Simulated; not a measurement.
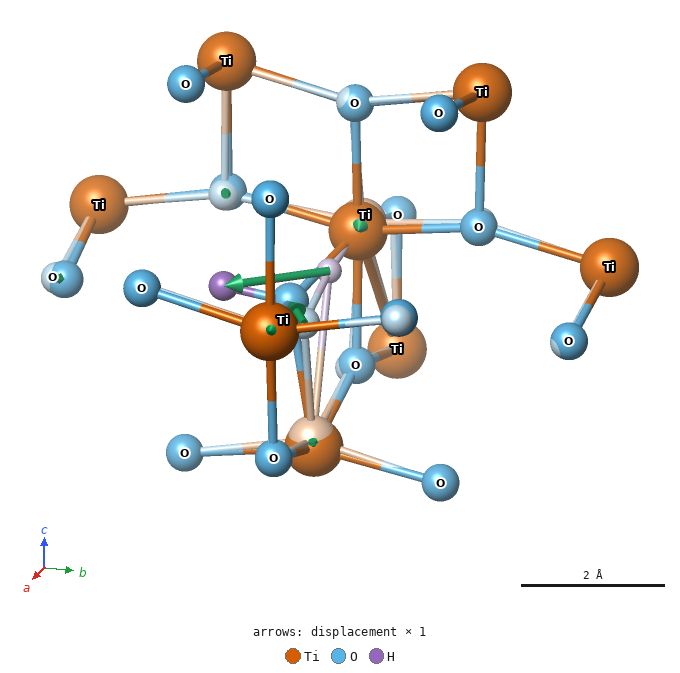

A relaxation of a defect cell of composition Ti₃₆O₇₂H (cell charge −1). The starting structure is drawn faded, the final one solid; green arrows show the displacements, at their true length.

The picture is a ball-and-stick view of the atoms within 4.2 Å of the atom that moves most (axes of the cell of the calculation (origin shifted)), seen from a free direction.

All numbers below come from DFT, PBEsol, PAW, plane waves. (plane-wave cutoff 420 eV; k-point mesh 1 × 1 × 1; mesh shifted by (0.25, 0.25, 0.25); collinear spin; atoms relaxed in a fixed cell; force threshold 0.03 eV/Å; at most 80 steps)

### Describe the change and its energy.

The largest move is that of the H atom, 1.57 Å along [2 −3 0]. Largest moves by element: H 1.57 Å, O 0.52 Å, Ti 0.25 Å. The lattice vectors keep their values. Some distances before and after: H–Ti 1.324 → 2.425 Å, O–Ti 2.672 → 2.065 Å, O–Ti 1.593 → 2.070 Å, H–O 1.351 → 0.989 Å. New near contacts form, among them: O–Ti (2.67 → 2.07 Å). Near contacts open, among them: H–Ti (1.32 → 2.43 Å). Bond angles that change, for instance: Ti–O–Ti 118.0° → 98.1°, O–Ti–O 158.9° → 173.2°, Ti–Ti–O 158.6° → 146.9°. The energy falls by 7.977 eV per cell of the calculation in 13 accepted moves (16 points after the start). Largest force component: 9.6 eV/Å at the start, 0.013 eV/Å at the end. The line search rejected the trial steps at points 11, 15 of the run, counted from 0. 1 step only repeated the SCF at the same geometry. The program noted that the starting moments weren't kept. The run took 25 s on 1 × NVIDIA GB200 with 8 threads of Arm Neoverse-V2, peak memory 2.1 GiB.

Limits of the set-up: the cell is charged, on a uniform background, and energies carry no finite-size correction.
